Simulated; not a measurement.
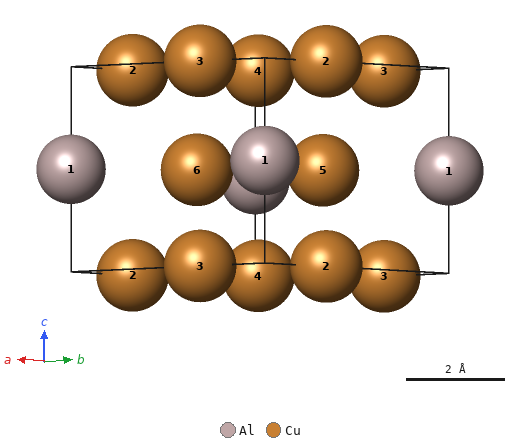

*The structure (spheres-only view of the cell of the calculation, seen at an oblique angle; atoms are numbered from 1 in the order of the input). An atom can appear more than once, as a periodic image.*

# Band-structure calculation, with input and output: AlCu5

AlCu5 (6 atoms in the cell), computed with DFT PBE, scalar-relativistic, plane waves, PAW, no spin polarisation.

The structure was made by a generator, so it may or may not be a known phase. Figures and captions count atoms from 1; the log counts them from 0 in places.

### The input
```yaml
crystal:
  lattice:
    - [4.4897390481, 0.0, 0.0]
    - [-2.244869524, 3.888228072, 0.0]
    - [0.0, 0.0, 4.2340632411]
  atoms:
    - { symbol: Al, position: [0.0, 0.0, 0.5] }
    - { symbol: Cu, position: [0.6658680073, 0.0, 0.0] }
    - { symbol: Cu, position: [0.0, 0.6658680073, 0.0] }
    - { symbol: Cu, position: [0.3341319927, 0.3341319927, 0.0] }
    - { symbol: Cu, position: [0.3333333333, 0.6666666667, 0.5] }
    - { symbol: Cu, position: [0.6666666667, 0.3333333333, 0.5] }
basis:
  ecutwfc: 420
kpoints:
  mp_grid: { grid: [12, 12, 10] }
  band_path:
    path:
      - [[0.0, 0.0, 0.0], [0.5, 0.0, 0.0], [0.33333333, 0.33333333, 0.0], [0.0, 0.0, 0.0], [0.0, 0.0, 0.5], [0.5, 0.0, 0.5], [0.33333333, 0.33333333, 0.5], [0.0, 0.0, 0.5]]
      - [[0.5, 0.0, 0.5], [0.5, 0.0, 0.0]]
      - [[0.33333333, 0.33333333, 0.5], [0.33333333, 0.33333333, 0.0]]
    npoints: 14
hamiltonian:
  xc: pbe
scf:
  occupations: { method: gaussian, width: 0.1 }
  n_extra_bands: 15
output:
  forces: true
  stress: true
  eigenvalues: true
  populations: true
  dos: { projected: true, de: 0.02, nscf_kmesh: { grid: [15, 15, 12] } }
  bader: true
  write_density: true
  write_potential: true
  elf: true
  volumetric_format: npy
```

Machine: 1 thread of Intel Xeon @ 2.50GHz (Skylake/Cascade Lake), 189 GiB of memory available, shared host.

Launch command:
```bash
dft run input.yaml --threads 1 --pin off --max-ram 2560MiB --backend cpu --events-out ev --progress --plain --runs-dir out
```

### Output
```
scf.n_extra_bands = 15 over 49 filled bands (N_el = 98.0): the run solves 64 bands
Engine: dft, x86_64-unknown-linux-gnu
Pseudopotentials: kind: paw
Pseudopotential: Al, paw, valence charge 3, recommended cutoff 420 eV (normal), Al.paw
Pseudopotential: Cu, paw, valence charge 19, recommended cutoff 420 eV (normal), Cu.paw
Functional definition: PBE
  parameter kappa = 0.804
  parameter beta = 0.06672455060314922
  exchange = pbe_x(kappa = kappa, mu = beta*pi^2/3)
  correlation = pbe_c(beta = beta)
Crystal: 6 atoms, lattice volume = 73.915 Å³
Basis set: ecut = 420 eV, 1437 PW (Γ), exchange–correlation on 64×64×60 points (8 copies of the dense FFT grid, shifted against one another)
Bands: 64, of which v1, the nominal top of the filled ones, is band 49 counted from 1 (48 counted from 0)
Symmetry: 12 space group operations
Space group: P-62m (ITA 189), of the structure as read, at distance tolerance 4.2e-5 Å
k-points: 114 of 1440 (time reversal used)
Non-local potential: Al, projectors of the file, l = 0: 2, l = 1: 2, l = 2: 1
Non-local potential: Cu, projectors of the file, l = 0: 3, l = 1: 2, l = 2: 3, l = 3: 1
PAW form: soft (Blöchl's): semilocal exchange-correlation on the pseudo side does not see the compensation charge
PAW one-centre angular grid: Al, 110 points (default); XC on 64 Gauss nodes
PAW one-centre angular grid: Cu, 590 points (default); XC on 64 Gauss nodes
Initial density: superposition of atomic densities (neutral atoms: chi_scale 0, normalization atom), corrected by the library's trained network
Initial wavefunctions: pseudopotential atomic-orbital guess
Functional: x = pbe(κ = 0.804, μ = 0.2195149727645171), c = pbe(β = 0.06672455060314922)
SCF iter   1: F=—  HF=-33664.164245 eV  |F-HF|=—  |Δ(HF+E_count)|=         —  Δρ=2.55e-3  dr2=3.79e-3  ethr=1.77e-3  ⟨swp⟩=5.1  Hψ=26139  notcnv=0  defer=238
preconditioner: auto → Kerker (q_TF=auto, 2.860 Å⁻¹)  [metal: Δε(μ)=0.023 eV  Ē_g=11.368 eV  σ=0.100 eV  W_gap=0.13  n_scr=26 (ndim 8)  ℏωp=32.9 eV  f_vac=0.001  D(μ)=2.27/eV (n_scr^D=20)]
SCF iter   2: F=—  HF=-33664.164121 eV  |F-HF|=—  |Δ(HF+E_count)|=   1.24e-4  Δρ=1.04e-3  dr2=7.93e-4  ethr=3.87e-6  ⟨swp⟩=2.1  Hψ=10498  notcnv=0  defer=308
SCF iter   3: F=—  HF=-33664.164127 eV  |F-HF|=—  |Δ(HF+E_count)|=   5.79e-6  Δρ=6.45e-4  dr2=3.89e-4  ethr=8.09e-7  ⟨swp⟩=2.4  Hψ=11043  notcnv=0  defer=308
SCF iter   4: F=—  HF=-33664.164082 eV  |F-HF|=—  |Δ(HF+E_count)|=   4.49e-5  Δρ=1.34e-4  dr2=2.26e-5  ethr=3.97e-7  ⟨swp⟩=2.2  Hψ=9468  notcnv=0  defer=308
SCF iter   5: F=—  HF=-33664.164155 eV  |F-HF|=—  |Δ(HF+E_count)|=   7.38e-5  Δρ=6.54e-5  dr2=2.28e-6  ethr=2.30e-8  ⟨swp⟩=2.1  Hψ=9423  notcnv=0  defer=308
SCF iter   6: F=—  HF=-33664.164155 eV  |F-HF|=—  |Δ(HF+E_count)|=   3.15e-7  Δρ=3.48e-5  dr2=6.33e-7  ethr=2.32e-9  ⟨swp⟩=2.0  Hψ=9529  notcnv=0  defer=308
SCF iter   7: F=-33664.164155 eV  HF=-33664.164155 eV  |F-HF|=2.71e-8  |Δ(HF+E_count)|=   1.05e-7  Δρ=6.83e-6  dr2=4.69e-8  ethr=1.02e-10  ⟨swp⟩=11.1  Hψ=53454  notcnv=0
SCF 1 converged in 7 iterations: F = -33664.164155 eV  dr2 = 4.69e-8
  greatest PAW one-centre occupation: 1.000 electrons in one spin orbital (limit 2), on the Cu atom at site 3 (counted from 0), in its partial waves of l = 0
NSCF: frozen V_eff on 129 k-points
NSCF: frozen V_eff on 189 k-points
SCF converged after 7 iterations
Free energy (F): -33664.164155 eV
Harris-Foulkes:  -33664.164155 eV  (|F-HF|=2.71e-8)
Internal energy: -33664.152846 eV  (E = F + TS)
E sigma→0 (E₀):  -33664.158500 eV
Entropy (-TS):   -0.011309 eV (-1.885 meV/atom)
Fermi energy:    15.318275 eV
--- Per-component energies (eV) ---
  E_band       = -1929.851630
  E_kinetic    = 1523.062849
  E_local      = -22646.432467  (includes V_loc(G=0)·N_el)
  E_nonlocal   = 1955.346685
  E_hartree    = 10052.146090
  E_xc         = -488.682724
  E_vxc        = -608.380178  (∫ρ·V_xc dr)
  E_paw        = -8778.888148  (= ΣΔE_a)
  E_vpaw       = -2257.749756  (= ΣTr[D̂ρ^β])
  E_aug_tail   = 0.001342  (compensation charges beyond the density's cutoff)
  E_ewald      = -15280.706473
  E_smearing   = -0.011309  (= −TS)
  E_closure    = 0.000000  (closes the sum)
  Σ components = -33664.164155   (vs F -33664.164155, Δ=0.00e0)
--- Forces (eV/Å), atoms counted from 1 ---
  atom   1  Al    -0.00000000     0.00000000     0.00000000
  atom   2  Cu     0.00012609    -0.00000000     0.00000000
  atom   3  Cu    -0.00006304     0.00010920     0.00000000
  atom   4  Cu    -0.00006304    -0.00010920     0.00000000
  atom   5  Cu    -0.00000000    -0.00000000     0.00000000
  atom   6  Cu     0.00000000     0.00000000     0.00000000
  max |Σ_I F_I| component: 4.16e-17 eV/Å
--- Stress (GPa, compression-positive) ---
        0.014393      -0.000000       0.000000
       -0.000000       0.014393       0.000000
        0.000000       0.000000       0.020202
  P = ⅓ Tr σ = 0.0163 GPa (0.163 kbar)
--- Band table (eV; the first three rows and the last of 114) ---
  k-point 0: bands = ["-97.6344", "-97.6287", "-97.4985", "-97.4904", "-97.4904", "-55.0404", "-55.0404", "-55.0078", "-55.0078", "-54.9730", "-54.9461", "-54.8971", "-54.8971", "-54.8855", "-54.8744", "-54.8638", "-54.8638", "-54.8465", "-54.8073", "-54.8073", "5.2143", "10.0645", "10.7273", "10.7273", "11.1300", "11.1300", "11.1414", "11.3708", "11.5014", "11.5014", "11.7296", "11.9545", "12.2052", "12.2052", "12.2433", "12.2433", "12.3771", "12.3858", "12.3858", "12.8499", "12.8499", "12.9499", "12.9499", "13.1822", "13.2603", "13.2603", "13.3182", "16.7219", "16.8356", "16.8356", "17.0951", "17.0951", "17.4741", "18.1062", "23.4024", "23.4024", "23.6456", "23.8694", "23.8694", "25.5350", "25.9309", "26.2683", "26.2683", "27.0355"]
  k-point 1: bands = ["-97.6344", "-97.6287", "-97.4985", "-97.4904", "-97.4904", "-55.0405", "-55.0405", "-55.0078", "-55.0078", "-54.9716", "-54.9468", "-54.8968", "-54.8968", "-54.8874", "-54.8739", "-54.8639", "-54.8639", "-54.8459", "-54.8073", "-54.8073", "5.2999", "9.9611", "10.7422", "10.7422", "11.1498", "11.1646", "11.1646", "11.3656", "11.4996", "11.4996", "11.7207", "11.9485", "12.1198", "12.1198", "12.2924", "12.2924", "12.3519", "12.3775", "12.3775", "12.8334", "12.8334", "12.9893", "12.9926", "12.9926", "13.1911", "13.2282", "13.2282", "16.8165", "16.9298", "16.9298", "17.1107", "17.1107", "18.0705", "18.1560", "22.6405", "22.6405", "22.9859", "23.6725", "23.6725", "24.6566", "26.6785", "26.6785", "26.7161", "27.9103"]
  k-point 2: bands = ["-97.6344", "-97.6287", "-97.4986", "-97.4904", "-97.4904", "-55.0410", "-55.0410", "-55.0080", "-55.0080", "-54.9678", "-54.9484", "-54.8960", "-54.8960", "-54.8922", "-54.8730", "-54.8640", "-54.8640", "-54.8443", "-54.8074", "-54.8074", "5.5543", "9.6011", "10.7886", "10.7886", "11.1713", "11.2501", "11.2501", "11.3506", "11.4977", "11.4977", "11.6984", "11.9337", "12.0093", "12.0093", "12.2161", "12.3010", "12.3010", "12.3582", "12.3582", "12.5299", "12.8263", "12.8263", "13.0695", "13.0695", "13.1477", "13.1477", "13.2138", "17.0550", "17.0921", "17.0921", "17.2624", "17.2624", "18.3033", "19.4770", "21.5924", "21.5924", "21.8956", "22.7979", "22.7979", "23.4413", "28.0311", "28.0311", "28.1835", "29.4532"]
  k-point 113: bands = ["-97.6315", "-97.6315", "-97.4932", "-97.4932", "-97.4930", "-55.0461", "-55.0254", "-55.0254", "-55.0043", "-54.9539", "-54.9539", "-54.8984", "-54.8984", "-54.8971", "-54.8776", "-54.8578", "-54.8578", "-54.8260", "-54.8260", "-54.8104", "8.8253", "9.6144", "9.8857", "9.8857", "10.3108", "10.3108", "11.3580", "11.5454", "11.5454", "11.5817", "11.5840", "11.5840", "12.1830", "12.1830", "12.2874", "12.4567", "12.4567", "12.5752", "12.6080", "12.7607", "12.7607", "13.0382", "13.0981", "13.1065", "13.1065", "13.2387", "13.4939", "13.4939", "13.6034", "13.6133", "13.6133", "21.6453", "21.6453", "22.1427", "22.7435", "22.7435", "23.2903", "26.8764", "27.8262", "28.3455", "28.3455", "28.8276", "28.8276", "29.9507"]
--- Löwdin populations: 6 sites ---
  site symbol       q [e]
     0     Al      4.0951
     1     Cu     18.6628
     2     Cu     18.6628
     3     Cu     18.6628
     4     Cu     18.5810
     5     Cu     18.5810
  spilling = 0.007701 (of n_electrons = 98.000000)
--- Bader charges: 6 sites ---
  site symbol  charge [e]  shift [e]
     0     Al      1.4387     0.0019
     1     Cu     -0.2301     0.0003
     2     Cu     -0.2301     0.0003
     3     Cu     -0.2301     0.0003
     4     Cu     -0.3742     0.0005
     5     Cu     -0.3742     0.0005
  estimated error of the sums over rays = 7.2e-4 e
```

### File bader_charges.tsv
```
# site	symbol	x_ang	y_ang	z_ang	partial_charge_e	electrons	volume_ang3	relative_density_drop	shared_charge_e	partial_wave_shift_e
# quadrature_error_electrons = 7.2e-4
0	Al	0.0000	0.0000	2.1170	1.43872	11.56128	8.06	-	1.43872	0.00191
1	Cu	2.9896	0.0000	0.0000	-0.23011	29.23011	12.97	-	-0.23011	0.00032
2	Cu	-1.4948	2.5890	0.0000	-0.23011	29.23011	12.97	-	-0.23011	0.00032
3	Cu	0.7501	1.2992	0.0000	-0.23010	29.23010	12.97	-	-0.23010	0.00032
4	Cu	0.0000	2.5922	2.1170	-0.37419	29.37419	13.47	-	-0.37419	0.00047
5	Cu	2.2449	1.2961	2.1170	-0.37420	29.37420	13.47	-	-0.37420	0.00047
```

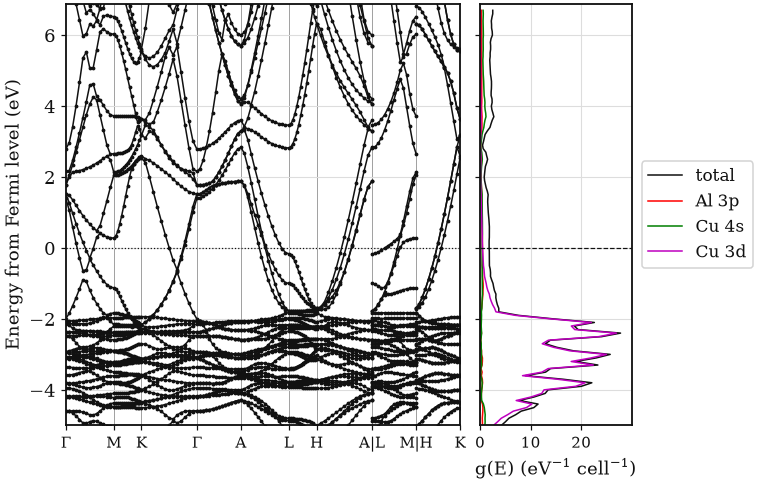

*Band structure along Γ–M–K–Γ–A–L–H–A|L–M|H–K and density of states (projected on Löwdin-orthogonalised atomic shells), with energies from the Fermi level.*

Bands cross the Fermi level: a metal at this level of theory.

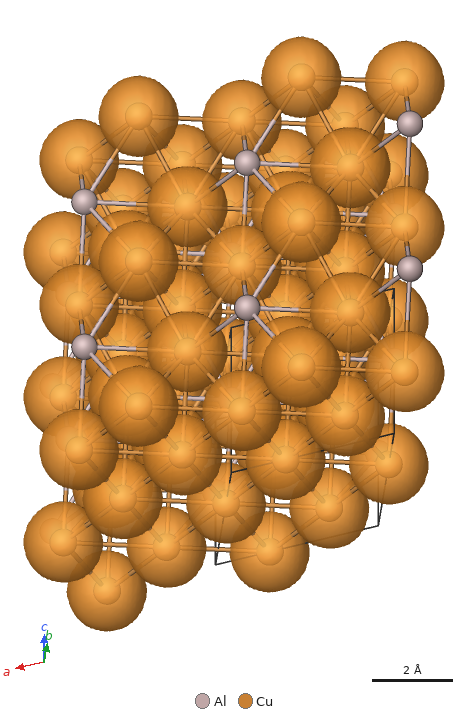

*Isosurface of the valence charge density (pseudo) at 0.4 e/Å³ (orange), seen at an oblique angle. Sticks mark near contacts. The outline is the cell set on symmetry axes.*

At this value the density breaks into separate islands; it holds about 85 % of the electrons treated as valence (semicore included). It is pinched off along the Cu–Cu (2.59 Å) and Al–Cu (2.59 Å) contacts. On the grid the lowest density along these lines, outside the cores, is 0.25 e/Å³ (Cu–Cu, 2.59 Å) and 0.23 e/Å³ (Al–Cu, 2.59 Å). In a PAW calculation such maps are meaningful between the atoms, not at the nuclei.

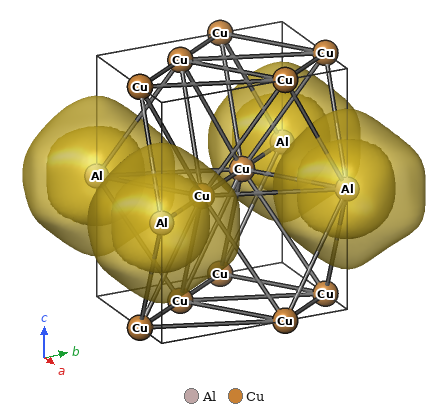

*Isosurface of the electron localisation function at 0.45 (yellow), seen slightly off an axis. Core shells and regions of very low density are left out. Sticks mark near contacts. The outline is the cell set on symmetry axes.*

Values along some short contacts: Cu–Cu (2.59 Å): the ELF is about 0.25 at the midpoint (no shared electron pair). Al–Cu (2.59 Å): the ELF is about 0.40 at the midpoint (no shared electron pair).

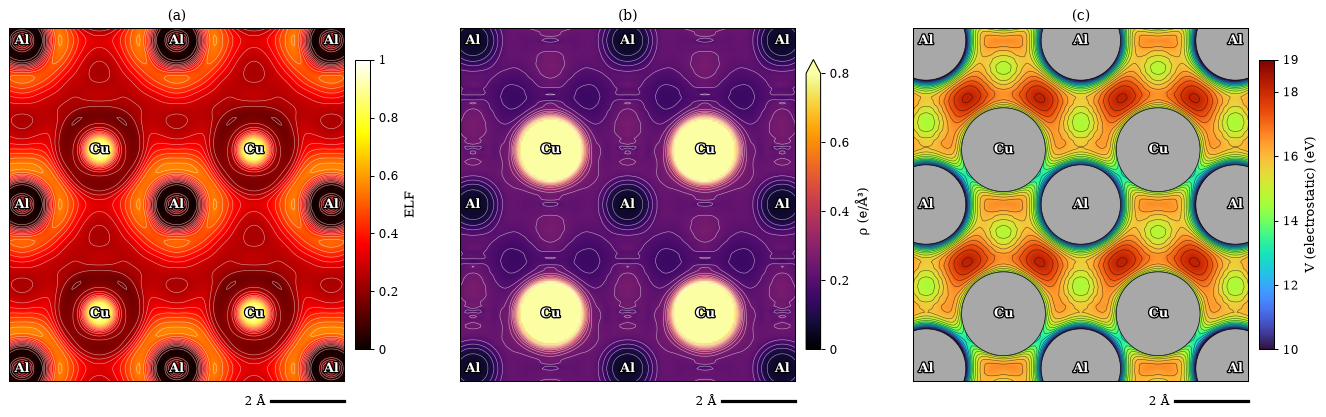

*(a) electron localisation function; (b) valence electron density; (c) electrostatic potential energy of an electron on the (11̄0) plane of the conventional cell. Grey discs, where drawn, cover atomic cores.*

The section cuts through Al and Cu sites. Al–Cu (2.59 Å): ρ is about 0.26 e/Å³ halfway; the ELF is about 0.40 at the midpoint; no localised pair between them. Away from the nuclei the density in this plane falls to 0.15 e/Å³ at its lowest. The strong features right at Cu lie inside the PAW spheres (semicore, d or f shells) and say nothing about bonding. Outside the cores the potential energy rises away from the atoms and is highest about 1.7 Å from the nearest atoms; outside the discs it spans about 8 eV, and its zero is arbitrary.

### Key numbers

```csv
quantity,value
outcome,converged
space group (tolerance 0.01 Å),P-62m (189)
electrons treated,98
free energy,−33664.1642 eV
Fermi energy,15.318 eV
gap on the k-point mesh,none (metallic)
pressure,0.02 GPa
largest force (length of the vector),under 0.001 eV/Å
wall time,6.3 min
peak memory,0.83 GiB
```
